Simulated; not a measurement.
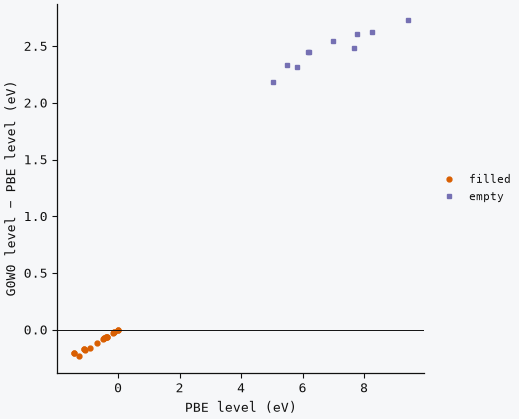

Change of each level from PBE to G0W0 against its PBE energy, both sets counted from their own valence top.

System: antifluorite-type Li2O, space group Fm-3m, 3 atoms in the primitive cell, relaxed with r2SCAN; cubic a = 4.573 Å. Starting point: PBE, norm-conserving set, no spin polarisation, no spin-orbit coupling, 6×6×6 k mesh, 1240 eV cutoff, fixed occupations. Many-body step: G0W0 with empty bands 89, screening cutoff 140 eV and frequency treatment contour deformation.

> By how much does the gap open?

Over the k points that were corrected, the smallest gap goes from 5.05 eV in PBE (Γ to X) to 7.23 eV in G0W0 (Γ to X), a change of +2.18 eV (+43 %).

> What are the quasiparticle weights at the band edges?

The quasiparticle weight (renormalisation factor) lies between 0.77 and 0.85 for the top filled and first empty levels.

> Is the correction a rigid shift of the empty levels?

Counted from the valence top, the lowest empty level moves by +2.34 eV at Γ, +2.18 eV at X and +2.72 eV at L; over the 10 points that were corrected the shifts run from +2.18 to +2.72 eV: a spread of 0.54 eV on a mean of 2.47 eV, so one scissor shift doesn't describe this level. The top filled level also moves against the valence top, by −0.21 eV at X.

| k point | PBE direct gap (eV) | G0W0 direct gap (eV) |
| --- | --- | --- |
| Γ | 5.49 | 7.83 |
| X | 6.48 | 8.87 |
| L | 9.88 | 12.68 |

The cell was built by a generator and needn't be a form met in nature. Bands, cutoffs and mesh are finite, so these values aren't at the basis limit.

Run time: the run behind this (3 atoms in its input) took 36 s of wall time on 2 threads of Arm Neoverse V1, with a peak memory of 0.33 GiB. Launch command: `dft run input.yaml --threads 2 --pin off --max-ram 3686MiB --backend cpu --events-out ev --progress --plain --runs-dir out`. The host was shared, and the program was a development build.
